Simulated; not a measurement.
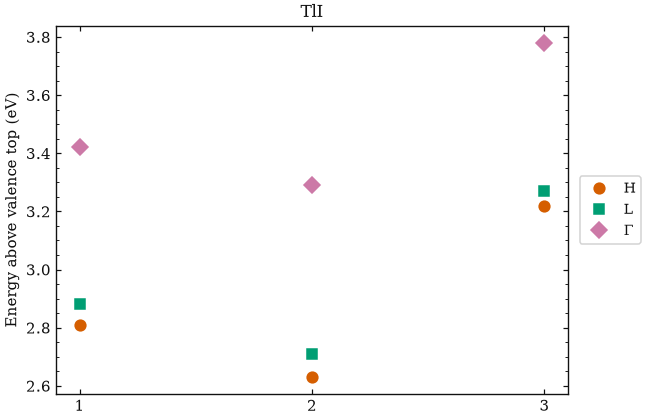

Lowest conduction level at each named k point, counted from the valence-band top at H, by several methods on one cell of TlI, space group P6_3/mmc (No. 194), 4 atoms in the cell, relaxed with r2SCAN; a = 5.986 Å, c = 7.031 Å (hexagonal axes). All runs are without spin-orbit coupling and carry no moments.

**Which column is which method? They are PBE, LDA and r2SCAN.**

1 is PBE; 2 is LDA; 3 is r2SCAN.

| method | program | H (eV) | L (eV) | Γ (eV) |
| --- | --- | --- | --- | --- |
| LDA | unnamed code | 2.63 | 2.71 | 3.29 |
| PBE | unnamed code | 2.81 | 2.88 | 3.42 |
| r2SCAN | unnamed code | 3.22 | 3.27 | 3.78 |

**Does r2SCAN shift these levels rigidly from PBE?**

The shifts are +0.41 eV at H, +0.39 eV at L and +0.36 eV at Γ, and at points that aren't plotted +0.39 eV (A), +0.33 eV (M) and +0.43 eV (K): over the named points that both runs hold, a spread of 0.10 eV on a mean of 0.39 eV, so one shift describes them only roughly.

Settings. LDA: built-in PAW set, 6×6×4 k mesh, 420 eV cutoff, fixed occupations. PBE: built-in PAW set, 6×6×4 k mesh, 420 eV cutoff, Fermi-Dirac smearing of 0.02 eV. r2SCAN: built-in PAW set, 6×6×4 k mesh, 500 eV cutoff, fixed occupations.

Spin-orbit coupling is left out, which matters for Tl and I. The usual form of TlI is orthorhombic, and CsCl-type when warm. LDA and r2SCAN: the PAW data sets were made with another functional.

Wall times with 4 atoms in the input: LDA single point, 9.7 s; PBE band structure, 30 s; r2SCAN single point, 34 s. They ran on 2 threads (processor not recorded). This isn't a like-for-like benchmark. The program was a development build.
